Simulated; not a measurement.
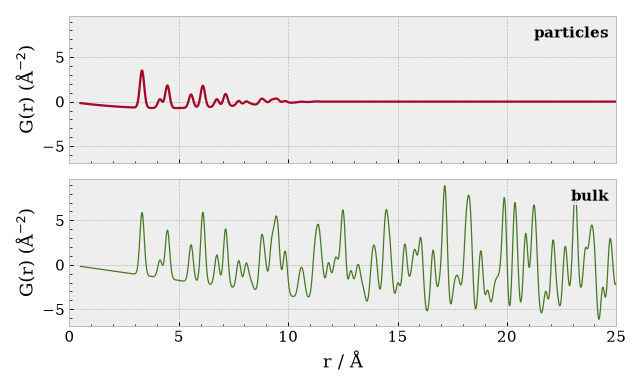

Simulated X-ray pair distribution function, G(r) = R(r)/r − 4πρ₀r, summed over the atomic distances of the structure with each pair weighted by the product of the atomic numbers (X-ray weights at Q = 0); every distance is a Gaussian of σ = 0.10 Å, for spherical particles of SrTe with the bulk structure: the bulk G(r) is multiplied by the envelope of a sphere of diameter D, 1 − 3r/2D + r³/2D³, with no surface relaxation. The number density is 0.0279 atoms per Å³. It is based on coordinates from a relaxation at fixed volume with the program, DFT PBEsol, scalar-relativistic, plane waves, PAW; the starting structure was generated, so it need not be a known form of this composition.

**Estimate the particle diameter.**

About 12 Å (1.2 nm): the signal is half of the bulk amplitude at r ≈ 4.2 Å and vanishes at r = D, fading from view somewhat earlier.

**Roughly how many atoms does one particle hold?**

About 25 (number density 0.0279 Å⁻³ times πD³/6).

Run time: the PBEsol fixed-volume relaxation behind this (2 atoms in its input) took 10 s of wall time on 4 threads (processor not recorded). The program was a development build.
